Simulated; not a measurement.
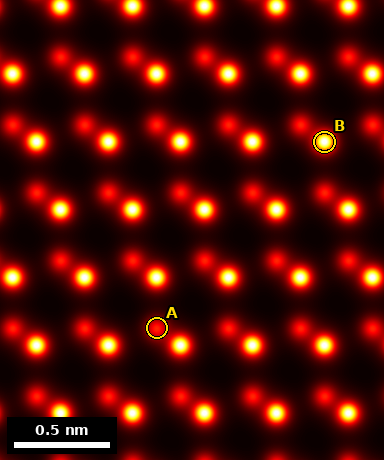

iDPC-like image of YbP (F-43m, No. 216) along [110]. Simulated as the projected potential of neutral atoms (B = 0.5 Å²) blurred by a 0.64 Å probe, the thin-sample limit of integrated differential phase contrast. Atomic positions: the input geometry of a calculation; the starting structure was generated, so it need not be a known form of this composition.

```
Yb P
1.0
     6.13913    0.00000    0.00000
     0.00000    6.13913    0.00000
     0.00000    0.00000    6.13913
Yb P
4 4
Direct
  0.00000 0.00000 0.00000
  0.00000 0.50000 0.50000
  0.50000 0.00000 0.50000
  0.50000 0.50000 0.00000
  0.25000 0.25000 0.75000
  0.25000 0.75000 0.25000
  0.75000 0.25000 0.25000
  0.75000 0.75000 0.75000
```

Which atoms make up the marked columns?

A: P (1 P per 4.34 Å along the beam; about 40 % of the brightest peak). B: Yb (1 Yb per 4.34 Å along the beam; the brightest kind). Brightness is counted from the darkest point of the image.

Run time: the PBEsol single point behind this (2 atoms in its input) needed 8.8 s of wall time on 4 threads (processor not recorded). The program was a development build.
